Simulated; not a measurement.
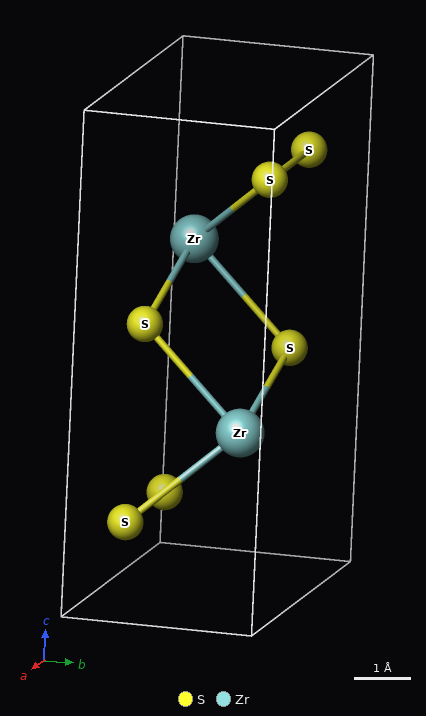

The image is a ball-and-stick drawing of a crystal, viewed slightly off an axis. The simulation cell is drawn as a box.

The calculation used DFT, PAW plane waves, r2SCAN, with a 500 eV plane-wave basis, k-points on a 4×5×2 grid, Fermi-Dirac smearing of 0.1 eV, no spin polarisation.

### What charge does Bader's analysis assign to each element?

Zr +2.13 e; S -1.13 to -0.49 e.

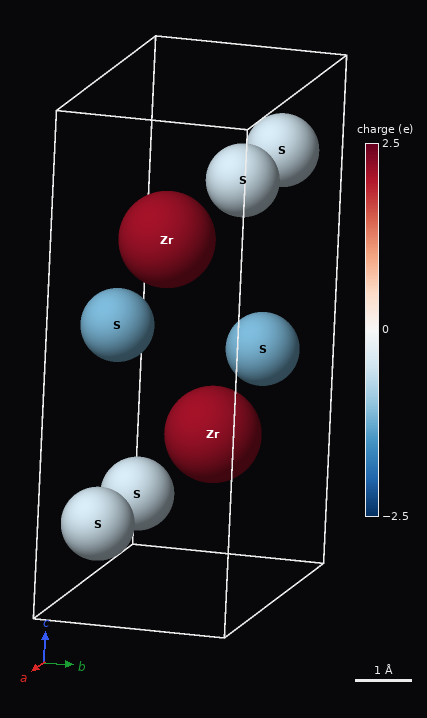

The atoms coloured by those charges.

The structure comes from a generated cell, made by putting these elements into a known structure type (the compound may or may not exist in this form). Atoms and cell were optimised with the program, DFT, PAW plane waves, r2SCAN.

Run time: the run behind this (8 atoms in its input) took 2.1 min on 2 threads of Arm Neoverse V2, with a peak memory of 0.84 GiB. The host was shared, so the time is rough. The program was a development build.
